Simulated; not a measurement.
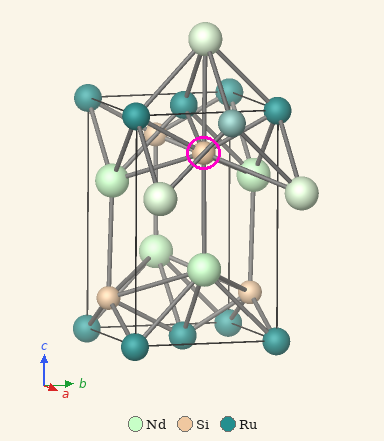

Ball-and-stick representation of a periodic structure, projected slightly off an axis. The unit cell is drawn as a box. The neighbours of the ringed atom that lie outside the box are added in fainter colours.

Unit-cell dimensions: a = 4.184 Å, b = 4.195 Å, c = 6.598 Å, α = 90.07°, β = 89.11°, γ = 88.54°.

Sticks mark Nd–Ru up to 3.38 Å, Nd–Si up to 3.80 Å, Ru–Si up to 2.89 Å (cut-off distances).

What ratio of elements does the structure have?

Answer. NdSiRu. The cell holds 2 Nd, 2 Si, 2 Ru, counting shared atoms by their share.

What is the environment of the ringed atom?

Answer. It is a silicon atom, bonded to six Nd and four Ru (about 3.0 to 3.3 Å to Nd, 2.3 to 2.5 Å to Ru).

What kind of network do the bonds form?

Answer. The bonds build a three-dimensional framework.

What pseudo-symmetry does the cell have?

Answer. It is a distorted form of a primitive tetragonal structure, space group P4/nmm (No. 129) within 0.25 Å: PbFCl type.

The structure is a known structure type with the cell strained and the atoms shaken on purpose; no relaxation was done. It was run through an electronic-structure code as a DFT input.

At this level of theory the cell isn't at rest (compressed, at 10 GPa), so its distances can differ from those at equilibrium, the more so the softer the solid.

Timing: the run behind this (6 atoms in its input) needed 10 min on one thread (processor not recorded). The program was a development build.
